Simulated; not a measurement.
Consider SnO.

Input

```
crystal:
  lattice:
    - [3.1207858608, 0.0, 0.0]
    - [0.0, 3.1207858608, 0.0]
    - [0.0, 0.0, 3.1207858608]
  atoms:
    - { symbol: Sn, position: [0.0, 0.0, 0.0] }
    - { symbol: O, position: [0.5, 0.5, 0.5] }
kpoints:
  mp_grid: { grid: [6, 6, 6] }
  band_path:
    path:
      - [0.0, 0.0, 0.0]
      - [0.0, 0.5, 0.0]
      - [0.5, 0.5, 0.0]
      - [0.5, 0.5, 0.5]
      - [0.0, 0.125, -0.5]
    npoints: 1
hamiltonian:
  xc: hse06
scf:
  occupations: { method: fermi_dirac, width: 0.02 }
  n_extra_bands: 4
output:
  forces: true
  stress: true
  eigenvalues: true
  write_density: true
  write_potential: true
  elf: true
  volumetric_format: npy
```

Launched as:

```sh
dft run input.yaml --threads 4 --pin off --max-ram 3686MiB --backend cpu --events-out ev --progress --plain --runs-dir out
```

Below, planes, directions and counts refer to the conventional cell (a = 3.12 Å, b = 3.12 Å, c = 3.12 Å, α = 90.00°, β = 90.00°, γ = 90.00°).

Space group Pm-3m; started from the CsCl prototype, which need not be the ambient phase; changed on purpose from its base cell (hydrostatic strain +0.6%); computed pressure about −3 GPa in this cell.

Computed with an electronic-structure code, DFT, HSE06, plane waves, PAW.

What will maps of the valence pseudo-density and electron localisation function show?

Sn–O (2.70 Å): the density is about 0.2 e/Å³ at the midpoint; the ELF is about 0.15 at the midpoint: no localised pair shows between them.

Does the calculation make it a metal, or give it a gap?

It is gapped, with a Kohn–Sham gap of 0.40 eV at the computed k-points (the band edges may lie off the mesh, which would make the gap smaller).

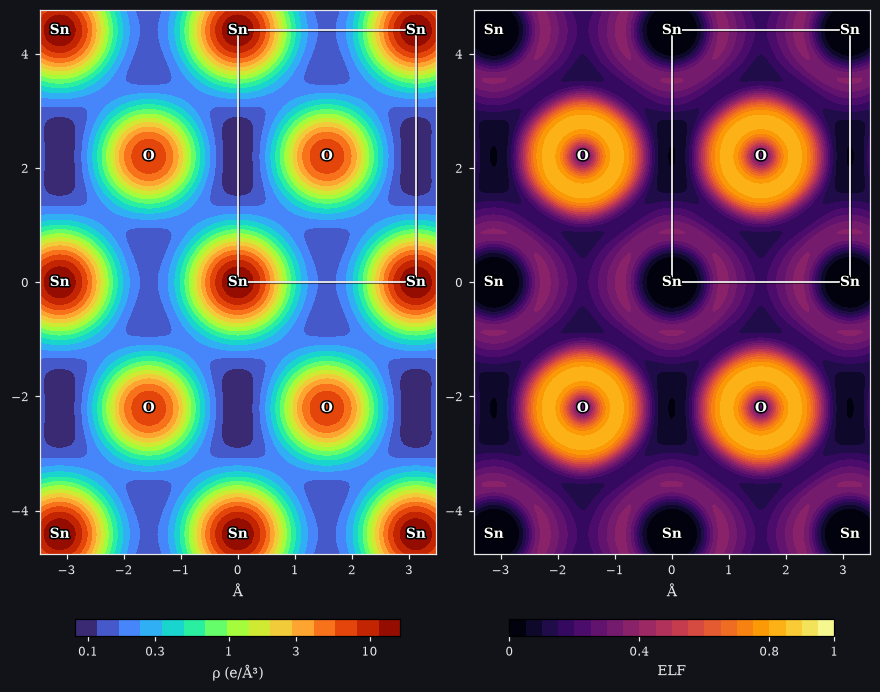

Computed valence pseudo-density and electron localisation function on the (101) plane of the conventional cell, in this order. 

Core electrons are frozen (PAW), and the valence fields are smoothed inside the atomic spheres.

Timing: the HSE06 single point behind this (2 atoms in its input) needed 15 s of wall time on 4 threads (processor not recorded). The program was a development build.
